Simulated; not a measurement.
System: ZrTiO₄.

Computed with an electronic-structure code: relaxed lattice of one prototype by several density functionals, zero stress, symmetry kept, spin-unpolarised plane waves.

prototype tetragonal host; atoms in cell 6; periodic directions 3.

Describe the result: the volume per atom by functional. The cases: PBEsol; PBE; r2SCAN.

PBEsol gives 10.392 Å³, r2SCAN 10.575 Å³ and PBE 10.865 Å³.

```csv
functional,volume per atom (Å³),lattice constant a (Å),lattice constant c (Å)
PBEsol,10.392,3.479,5.152
PBE,10.865,3.513,5.283
r2SCAN,10.575,3.490,5.208
```

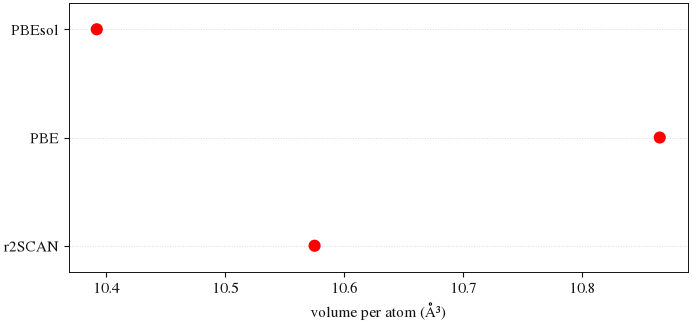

Timing: 3 timed runs behind this (inputs of 6 atoms) took 14 to 20 s of wall time each, on 4 threads of Intel Xeon Platinum 8259CL (Skylake/Cascade Lake). The machines were shared, so the times are rough. The program was a development build.
